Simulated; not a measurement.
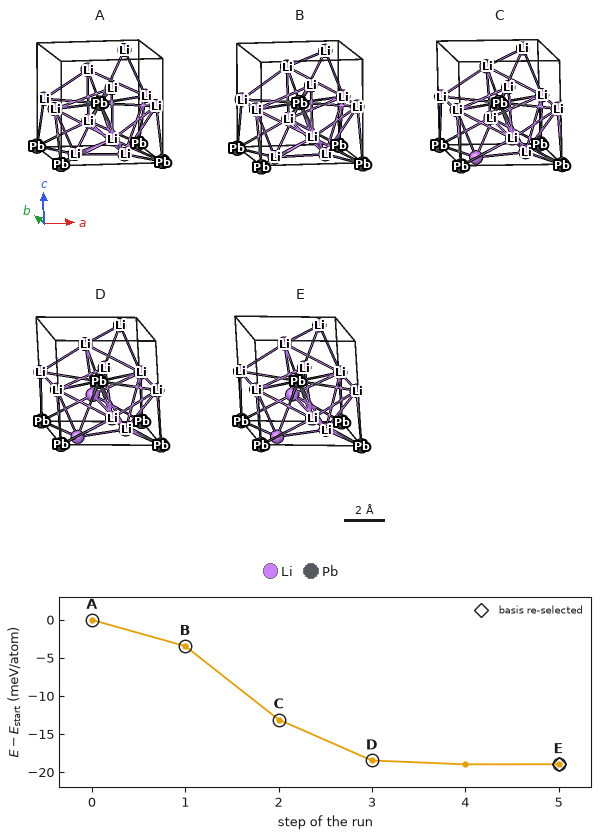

Frames of a relaxation of a crystal of Li$_{3}$Pb (a generated structure, set up in P1) (coarse preliminary run), marked on the history of the run. The picture is a ball-and-stick view of the cell of the calculation, seen slightly off an axis.

Computed with an electronic-structure code, DFT PBE, scalar-relativistic, plane waves, PAW.

The input:
```yaml
crystal:
  lattice:
    - [5.3666180458, 0.0944227096, -0.0509572307]
    - [0.0944227096, 5.3900064927, 0.0140869431]
    - [-0.0509572307, 0.0140869431, 5.4014181389]
  atoms:
    - { symbol: Li, position: [0.2521299884, 0.5009717666, 0.0165080598] }
    - { symbol: Li, position: [0.7405358883, 0.4946828621, 0.0012335624] }
    - { symbol: Li, position: [-0.0037525942, 0.2520594996, 0.498647376] }
    - { symbol: Li, position: [0.0074352353, 0.7450733824, 0.509642606] }
    - { symbol: Li, position: [0.5051784591, 0.0028807117, 0.2381088389] }
    - { symbol: Li, position: [0.4983695905, 0.0018302397, 0.729250425] }
    - { symbol: Pb, position: [-0.0004334488, 0.0010469543, 0.0112016427] }
    - { symbol: Pb, position: [0.5005368814, 0.5014545835, 0.4954074893] }
basis:
  ecutwfc: 420
kpoints:
  mp_grid: { grid: [4, 4, 4] }
hamiltonian:
  xc: pbe
scf:
  occupations: { method: gaussian, width: 0.2 }
  lower_state_search: "off"
output:
  forces: true
  stress: true
  eigenvalues: true
relax:
  adjacent_minimum: "off"
  f_tol: 0.025
  max_steps: 60
  cell: { stress_tol: 0.25 }
```

Command:
```bash
dft run input.yaml --threads 4 --pin off --max-ram 8192MiB --backend cpu --events-out ev --progress --plain --runs-dir out
```

What happens along the run?

Over 4 accepted moves (5 points after the start) the energy falls by 18.9 meV per atom. Largest force component: 0.19 eV/Å at the start, 0.0057 eV/Å at the end. Pressure: −0.15 GPa at the start and −0.01 GPa at the end. The SCF was repeated once at an unchanged geometry on a basis and grid sized afresh for the cell, which shifted the energy by less than 0.05 meV per atom at most. The atom that moves furthest relative to the cell is Li1 (0.31 Å along [0 −2 −3]). By element the largest moves are Li 0.31 Å, Pb 0.06 Å. The volume changes by −2.4 %, with a 5.368 → 5.373 Å (+0.1 %), b 5.391 → 5.374 Å (−0.3 %), c 5.402 → 5.387 Å (−0.3 %), α 89.7° → 83.7°, β 91.1° → 96.3°, γ 88.0° → 83.7°. Some distances before and after: Li2–Li6 3.311 → 2.842 Å, Li4–Li5 3.304 → 2.844 Å, Li1–Li4 3.265 → 2.844 Å, Li2–Li3 3.242 → 2.845 Å. Bond angles that change, for instance: Li5–Li6–Li5 178.4° → 160.4°, Pb7–Li2–Pb8 101.7° → 85.1°, Li1–Li2–Li1 176.2° → 160.0°. Within 0.06 Å the space group is P1 at the start and R-3c at the end; at a tighter tolerance it can be lower. Energy changes below include the shifts from bases selected anew. From step 0 to 1: Li6 moves most (0.19 Å), volume −1.6 %, energy −3.4 meV per atom. From step 1 to 2: Li2 moves most (0.12 Å), volume −0.2 %, energy −9.6 meV per atom. From step 2 to 3: Li2 moves most (0.11 Å), volume −0.8 %, energy −5.4 meV per atom. From step 3 to 5: Li3 moves most (0.02 Å), volume +0.3 %, energy −0.5 meV per atom.

The PBE cell relaxation behind this (8 atoms in its input) needed 32 s of wall time on 4 threads of Arm Neoverse V1, with a peak memory of 0.51 GiB. The host was shared, so the time is rough. The program was a development build.
